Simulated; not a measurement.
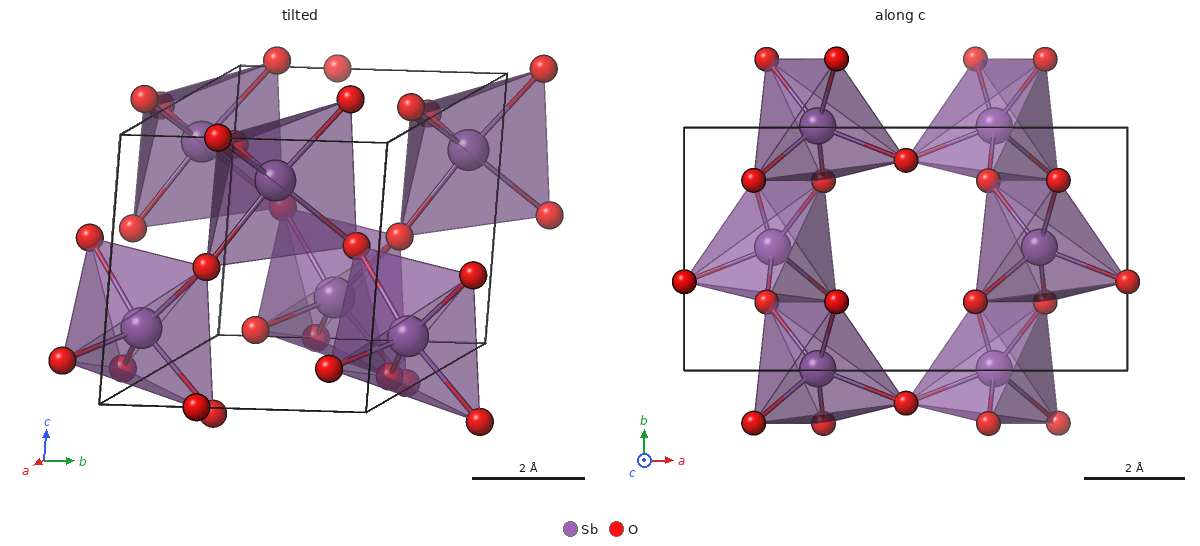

Structure drawing (polyhedral), viewed slightly off an axis and along the c axis. The conventional unit cell is drawn as a box. Some neighbours outside the box are added.

Sb₂O₅, space group C2 (No. 5), a = 9.530 Å, b = 4.894 Å, c = 4.945 Å, α = 90.00°, β = 110.32°, γ = 90.00°. The initial geometry was a structure type filled with these elements by a generator (whether the compound takes this form wasn't checked). Earlier steps of the study may have refined or changed the cell and positions. It was the input of a calculation with the program.

This one geometry was computed with an electronic-structure code (DFT, plane waves, PAW) at three levels of theory: PBE, PBEsol and PBE with spin-orbit coupling.

Which level gives the highest pressure at this volume, and what does that say about its equilibrium volume?

Highest: PBE (0.0 GPa) and PBE with spin-orbit coupling (0.0 GPa), which points to the largest equilibrium volume. Lowest, with the smallest volume: PBEsol (-3.9 GPa). Levels within 0.5 GPa of each other can't be told apart.

How does the band gap change with the level of theory?

PBEsol: a gap of 1.05 eV, indirect; PBE: a gap of 1.10 eV, indirect; PBE with spin-orbit coupling: a gap of 1.10 eV, indirect.

Collect the results in a table.

| level | cutoff (eV) | k-mesh of the run's cell | gap (eV) | pressure (GPa) |
| --- | --- | --- | --- | --- |
| PBE | 420 | 6×6×6 | 1.10 | 0.0 |
| PBEsol | 420 | 6×6×6 | 1.05 | -3.9 |
| PBE with spin-orbit coupling | 420 | 6×6×6 | 1.10 | 0.0 |

Gaps are taken on the k-mesh or band path of each run.

Wall time of the runs with 7 atoms in the input: PBE single point, 4.3 min; PBEsol single point, 4.4 min; PBE single point with spin-orbit coupling, 6.8 min. They ran on one thread of Arm Neoverse V1. Launch command: `dft run input.yaml --threads 1 --pin off --max-ram 2560MiB --backend cpu --events-out ev --progress --plain --runs-dir out`. The times give a sense of scale, and aren't a controlled comparison. The hosts were shared with other jobs. The program was a development build.
